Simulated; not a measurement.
**Gallium, alpha-Ga (Cmce) under LDA: how the cold (Marzari-Vanderbilt) smearing moves the result**

Aim: find which cold (Marzari-Vanderbilt) smearing width is enough for energy and pressure. The geometry was relaxed under LDA beforehand and stays fixed; 7 values are run, from 0.01 to 1.0 eV. Wanted are the values from which on the energy stays within 10 and 1 meV/atom, and the pressure within 0.5 GPa, of the narrowest run. Within the series other settings stay, but some runs also write fields, which adds to their time. Spin polarisation is left out.

Method: DFT LDA, plane waves with PAW, scalar-relativistic.

**Experimental background.**

The phase meant is orthorhombic α-Ga, space group $Cmce$, stable at ambient pressure up to melting near $30\,^\circ\mathrm{C}$. All values come from reference works and serve as general checks, not fine tests.

The density of the solid is given as $5.91\ \mathrm{g\,cm^{-3}}$ [9], and the specific gravity at $20\,^\circ\mathrm{C}$ as $5.91$ [10]. The compressibility, $20\times10^{-13}\ \mathrm{cm^2\,dyn^{-1}}$ [11], corresponds to a bulk modulus of $50$ GPa, somewhat below the usual value of about $57$ GPa.

The cohesive energy is $64.8\ \mathrm{kcal\,mol^{-1}}$ [6]. The atomization enthalpy at $298.15$ K, $273.6\ \mathrm{kJ\,mol^{-1}}$ [5], is higher by between $2$ and $3\ \mathrm{kJ\,mol^{-1}}$ and includes thermal terms. The enthalpy of fusion, $80.12\ \mathrm{kJ\,kg^{-1}}$ [8], tests a model of the liquid as much as one of the crystal.

The Debye temperature is $325$ K [3]. The electronic specific heat coefficient is $0.60$ [3] or, for the normal state, $0.596\ \mathrm{mJ\,mol^{-1}\,K^{-2}}$ [7], the same within rounding. The superconducting transition is put at $1.08$ K [2], $1.083$ K [3] and $1.091$ K [4]; other forms of gallium, such as β-Ga and amorphous films, have transitions several kelvin higher.

Nuclear quadrupole resonance at $4.2$ K gives a $^{69}\mathrm{Ga}$ frequency of $11.3122$ MHz [1], a coupling $e^2Qq$ of $22.5$ MHz [1] and an asymmetry parameter of $17.9\,\%$ [1]. For spin $3/2$ the frequency follows from the other two, so these are not three independent tests. A computed field gradient must first be converted with the nuclear quadrupole moment, and only its magnitude compared.

The Ga $3d$ binding energy from X-ray photoemission is $18.5$ eV [12], on an older energy calibration. It is an electron removal energy, which a Kohn–Sham eigenvalue does not strictly represent.

Relative to a static calculation, zero-point motion lowers the cohesive energy by roughly $3\ \mathrm{kJ\,mol^{-1}}$, thermal expansion lowers the room-temperature density by roughly $1\,\%$, and electron–phonon coupling raises the electronic specific heat above its band value.

Sources

[1] a printed reference work, on nuclear quadrupole resonance data for metal compounds
[2] a printed reference work, on disorder dependence of superconducting transition temperatures
[3] a printed reference work, on magnetic transitions and superconducting properties of elements
[4] a printed reference work, on superconducting critical temperatures of elements and compounds
[5] a printed reference work, on atomization energies and heats of formation in teaching
[6] a printed reference work, on crystal bonding, cohesive energies and elasticity of elements
[7] a printed reference work, on thermodynamics and critical parameters of elemental superconductors
[8] a printed reference work, on heat storage materials for electronics cooling
[9] a printed reference work, on physical properties of inorganic compounds, iron to mercury
[10] a printed reference work, on cast iron grades and physical properties of metals
[11] a printed reference work, on pseudopotential theory of cohesion in simple metals
[12] a printed reference work, on photoelectron spectroscopy chemical shifts of metals and oxides

This is context; the session makes no direct comparison.

**1. The structure to begin with**

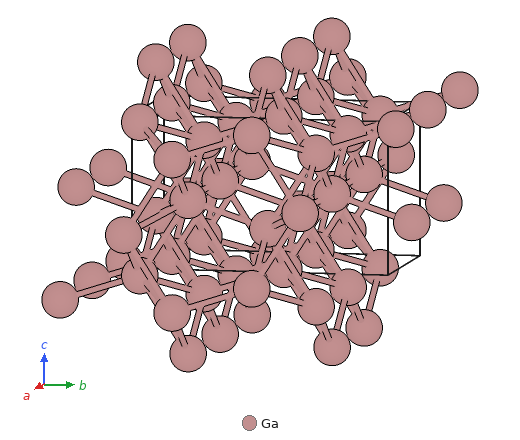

The structure, seen slightly off an axis (gallium pink). 2×1×1 conventional cells are drawn; the run uses a primitive one. Any atoms on the faces are drawn again on the opposite ones, and bonded neighbours outside are added.

As a file:

```
CELL_PARAMETERS angstrom
2.21789 -3.74191 0.00000
2.21789 3.74191 0.00000
0.00000 0.00000 4.42496
ATOMIC_POSITIONS crystal
Ga 0.84436 0.15564 0.08594
Ga 0.65564 0.34436 0.58594
Ga 0.15564 0.84436 0.91406
Ga 0.34436 0.65564 0.41406
```

**2. With a width of 0.01 eV**

The run at 0.01 eV.

input.yaml

```yaml
crystal:
  lattice:
    - [2.2178908173, -3.7419137528, 0.0]
    - [2.2178908173, 3.7419137528, 0.0]
    - [0.0, 0.0, 4.4249628129]
  atoms:
    - { symbol: Ga, position: [0.8443628362, 0.1556371638, 0.0859373133] }
    - { symbol: Ga, position: [0.6556371638, 0.3443628362, 0.5859373133] }
    - { symbol: Ga, position: [0.1556371638, 0.8443628362, 0.9140626867] }
    - { symbol: Ga, position: [0.3443628362, 0.6556371638, 0.4140626867] }
hamiltonian:
  xc: lda
  pseudopotentials:
    kind: paw
    paw:
      Ga: "pseudopotentials/Ga.paw"
basis:
  ecutwfc: 420
  fft_grid_basis: typed
kpoints:
  mp_grid: { grid: [8, 8, 7], shift: [0, 0, 0] }
magnetization:
  spin_polarized: false
scf:
  occupations: { method: cold, width: 0.01 }
  lower_state_search: "off"
output:
  stress: true
  write_density: true
  write_potential: true
  elf: true
  volumetric_format: npy
```

The run is started by

```bash
> dft run input.yaml --threads 2 --pin off --max-ram 5120MiB --backend cpu --events-out ev --progress --plain --runs-dir out
```

Output (excerpt; [...] marks lines left out):

```text
Warning: <dir> the record states the generating functional pbe (its physics header spells it `PBE`), which answers neither for hamiltonian.xc's functional nor for the lda family's — results may be inconsistent (PPs are generated against a specific XC)
Warning: RAYON_NUM_THREADS=2 ignored (pool sized by the plan → 2); use --threads N
[...]
Pseudopotentials: kind: paw
Pseudopotential: Ga, paw, valence charge 13, recommended cutoff 420 eV (normal), <dir>
Functional definition: SPW92
[...]
Crystal: 4 atoms, lattice volume = 73.447 Å³
Basis set: ecut = 420 eV, 1477 PW (Γ)
Bands: 32, of which v1, the nominal top of the filled ones, is band 26 counted from 1 (25 counted from 0)
Symmetry: 8 space group operations
Space group: Cmce (ITA 64), of the structure as read, at distance tolerance 4.2e-5 Å
k-points: 84 of 448
[...]
SCF iter   1: F=—  HF=-14827.918959 eV  |F-HF|=—  |Δ(HF+E_count)|=         —  Δρ=5.79e-3  dr2=8.63e-3  ethr=1.77e-3  ⟨swp⟩=5.5  Hψ=10175  notcnv=0
[...]
SCF iter   7: F=-14827.915596 eV  HF=-14827.915596 eV  |F-HF|=4.84e-10  |Δ(HF+E_count)|=   1.01e-8  S|Δr|=    0.00e0  Δρ=3.65e-6  dr2=1.12e-8  ethr=1.92e-10  ⟨swp⟩=10.5  Hψ=17587  notcnv=0
[...]
SCF converged after 7 iterations
Stability not checked: this state was not tested for a lower state beside it, because cold or Methfessel-Paxton smearing, or corrected tetrahedra, fill the levels in a way that the test cannot read (fill_not_monotonic; see scf.lower_state_search)
Free energy (F): -14827.915596 eV
[...]
E sigma→0 (E₀):  -14827.915568 eV
Entropy (-TS):   -0.000086 eV (-0.021 meV/atom)
Fermi energy:    9.571487 eV
[...]
--- Stress (GPa, compression-positive) ---
       -0.106748       0.000000      -0.000000
        0.000000       0.033289       0.000000
       -0.000000       0.000000      -0.007170
  P = ⅓ Tr σ = -0.0269 GPa (-0.269 kbar)
--- Band table (eV; the first three rows and the last of 84) ---
[...]
```

Run time: 7.6 s. Hardware: 2 threads of Arm Neoverse V2, shared host; peak memory 0.41 GiB.

**3. With a width of 0.03 eV**

The run at 0.03 eV.

Edit input.yaml of step 2 so:

```diff
@@ -24,3 +24,3 @@
 scf:
-  occupations: { method: cold, width: 0.01 }
+  occupations: { method: cold, width: 0.03 }
   lower_state_search: "off"
```

The run is started by

```bash
> dft run input.yaml --threads 2 --pin off --max-ram 5120MiB --backend cpu --events-out ev --progress --plain --runs-dir out
```

Output (excerpt; [...] marks lines left out):

```text
Warning: <dir> the record states the generating functional pbe (its physics header spells it `PBE`), which answers neither for hamiltonian.xc's functional nor for the lda family's — results may be inconsistent (PPs are generated against a specific XC)
Warning: RAYON_NUM_THREADS=2 ignored (pool sized by the plan → 2); use --threads N
[...]
[... 3 set-up lines as earlier in the session ...]
[...]
Crystal: 4 atoms, lattice volume = 73.447 Å³
Basis set: ecut = 420 eV, 1477 PW (Γ)
Bands: 32, of which v1, the nominal top of the filled ones, is band 26 counted from 1 (25 counted from 0)
[... 2 set-up lines as earlier in the session ...]
k-points: 84 of 448
[...]
SCF iter   1: F=—  HF=-14827.919140 eV  |F-HF|=—  |Δ(HF+E_count)|=         —  Δρ=5.79e-3  dr2=8.62e-3  ethr=1.77e-3  ⟨swp⟩=5.9  Hψ=10203  notcnv=0  defer=2
[...]
SCF iter   7: F=-14827.915799 eV  HF=-14827.915799 eV  |F-HF|=3.78e-9  |Δ(HF+E_count)|=   9.61e-9  S|Δr|=    0.00e0  Δρ=3.33e-6  dr2=1.20e-8  ethr=1.92e-10  ⟨swp⟩=10.5  Hψ=17710  notcnv=0
[...]
SCF converged after 7 iterations
Stability not checked: this state was not tested for a lower state beside it, because cold or Methfessel-Paxton smearing, or corrected tetrahedra, fill the levels in a way that the test cannot read (fill_not_monotonic; see scf.lower_state_search)
Free energy (F): -14827.915799 eV
[...]
E sigma→0 (E₀):  -14827.915688 eV
Entropy (-TS):   -0.000334 eV (-0.084 meV/atom)
Fermi energy:    9.573921 eV
[...]
--- Stress (GPa, compression-positive) ---
       -0.157787       0.000000      -0.000000
        0.000000       0.040246       0.000000
       -0.000000       0.000000       0.004999
  P = ⅓ Tr σ = -0.0375 GPa (-0.375 kbar)
--- Band table (eV; the first three rows and the last of 84) ---
[...]
```

It took 7.6 s on 2 threads of Arm Neoverse V2, shared host; peak memory 0.41 GiB.

**4. With a width of 0.1 eV**

The run at 0.1 eV.

Edit input.yaml of step 3 so:

```diff
@@ -24,3 +24,3 @@
 scf:
-  occupations: { method: cold, width: 0.03 }
+  occupations: { method: cold, width: 0.1 }
   lower_state_search: "off"
@@ -28,5 +28 @@
   stress: true
-  write_density: true
-  write_potential: true
-  elf: true
-  volumetric_format: npy
```

The run is started by

```bash
> dft run input.yaml --threads 2 --pin off --max-ram 5120MiB --backend cpu --events-out ev --progress --plain --runs-dir out
```

Output (excerpt; [...] marks lines left out):

```text
Warning: <dir> the record states the generating functional pbe (its physics header spells it `PBE`), which answers neither for hamiltonian.xc's functional nor for the lda family's — results may be inconsistent (PPs are generated against a specific XC)
Warning: RAYON_NUM_THREADS=2 ignored (pool sized by the plan → 2); use --threads N
[...]
[... 3 set-up lines as earlier in the session ...]
[...]
Crystal: 4 atoms, lattice volume = 73.447 Å³
Basis set: ecut = 420 eV, 1477 PW (Γ)
Bands: 30, of which v1, the nominal top of the filled ones, is band 26 counted from 1 (25 counted from 0)
[... 2 set-up lines as earlier in the session ...]
k-points: 84 of 448
[...]
SCF iter   1: F=—  HF=-14827.919576 eV  |F-HF|=—  |Δ(HF+E_count)|=         —  Δρ=5.80e-3  dr2=8.54e-3  ethr=1.77e-3  ⟨swp⟩=5.4  Hψ=9174  notcnv=0
[...]
SCF iter   7: F=-14827.916216 eV  HF=-14827.916216 eV  |F-HF|=3.50e-9  |Δ(HF+E_count)|=   6.59e-9  S|Δr|=    0.00e0  Δρ=3.16e-6  dr2=1.10e-8  ethr=1.92e-10  ⟨swp⟩=4.1  Hψ=9482  notcnv=0
[...]
SCF converged after 7 iterations
Stability not checked: this state was not tested for a lower state beside it, because cold or Methfessel-Paxton smearing, or corrected tetrahedra, fill the levels in a way that the test cannot read (fill_not_monotonic; see scf.lower_state_search)
Free energy (F): -14827.916216 eV
[...]
E sigma→0 (E₀):  -14827.916297 eV
Entropy (-TS):   0.000242 eV (0.060 meV/atom)
Fermi energy:    9.559872 eV
[...]
--- Stress (GPa, compression-positive) ---
       -0.190538       0.000000      -0.000000
        0.000000       0.002639       0.000000
       -0.000000       0.000000       0.071190
  P = ⅓ Tr σ = -0.0389 GPa (-0.389 kbar)
```

Run time: 5.2 s. Hardware: 2 threads of Arm Neoverse V2, shared host; peak memory 0.4 GiB.

[end of part 1 of 2]
